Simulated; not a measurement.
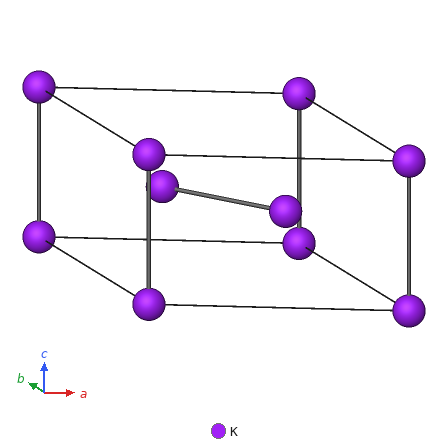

System: K, space group P6/mmm (No. 191). The picture shows the conventional cell.

Structure:
```
CELL_PARAMETERS angstrom
7.62517 0.00000 0.00000
-3.81258 6.60359 0.00000
0.00000 0.00000 4.56275
ATOMIC_POSITIONS crystal
K 0.00000 0.00000 0.00000
K 0.33333 0.66667 0.50000
K 0.66667 0.33333 0.50000
```

One of the inputs:
```
crystal:
  lattice:
    - [7.5221144494, 0.0, 0.0]
    - [-3.7610572247, 6.5143422034, 0.0]
    - [0.0, 0.0, 4.5010791162]
  atoms:
    - { symbol: K, position: [0.0, 0.0, 1.0] }
    - { symbol: K, position: [0.3333333333, 0.6666666667, 0.5] }
    - { symbol: K, position: [0.6666666667, 0.3333333333, 0.5] }
hamiltonian:
  xc: blyp
  pseudopotentials:
    kind: paw
    paw:
      K: "pseudopotentials/K.paw"
basis:
  ecutwfc: 420
  fft_grid_basis: typed
kpoints:
  mp_grid: { grid: [6, 6, 8], shift: [0, 0, 0] }
magnetization:
  spin_polarized: false
scf:
  occupations: { method: fermi_dirac, width: 0.1 }
  lower_state_search: "off"
output:
  stress: true
```

Calculation: plane-wave DFT, scalar-relativistic PAW made under PBE with cores redone for the functional, no dispersion; the given relaxed cell is scaled uniformly, energy at zero smearing counts from the unscaled cell, pressure at the given Fermi-Dirac smearing is positive in compression. Level: BLYP, no spin polarisation.

```csv
setting,value
wave cutoff,420 eV
smearing width,0.1 eV
k mesh,6×6×8
```

V(given) is 76.58 Å³/atom; the printed pressures vanish at a volume slightly off the minimum of the energy fit, as a finite basis (Pulay stress) and smearing make them.

What does the calculation give for the energy change per atom and pressure against V/V(given)? The V/V(given) takes the values 0.88, 0.92, 0.96, 1.00, 1.04, 1.08, 1.12.

A third-order Birch–Murnaghan fit gives V0 = 76.50 Å³/atom, B0 = 3.03 GPa and B′ = 4.0. The energy change per atom is 12.68 meV at V/V(given) 0.88 and 8.78 meV at 1.12; the lowest computed point is at V/V(given) 1.00 (0.00 meV). The pressure falls from 0.51 GPa at V/V(given) 0.88 to −0.26 GPa at 1.12, and changes sign near 1.00.

```csv
V/V(given),energy change per atom (meV),pressure (GPa)
0.88,12.68,0.51
0.92,5.19,0.31
0.96,1.17,0.14
1.00,0.00,0.01
1.04,1.15,-0.10
1.08,4.19,-0.19
1.12,8.78,-0.26
```

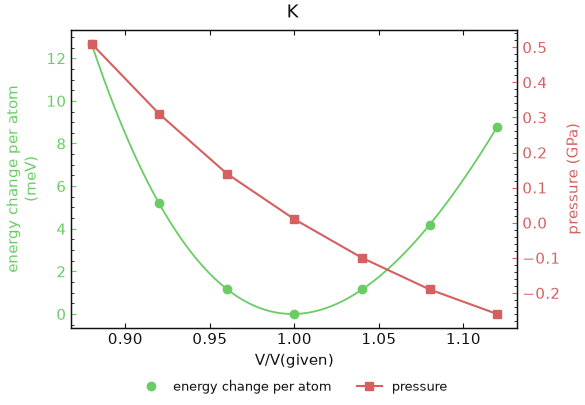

Run times: 7 timed runs behind this (BLYP equation of state; inputs of 3 atoms) took 3.2 to 5.2 s of wall time each (median 3.7 s), on 2 threads (processor not recorded). The program was a development build.
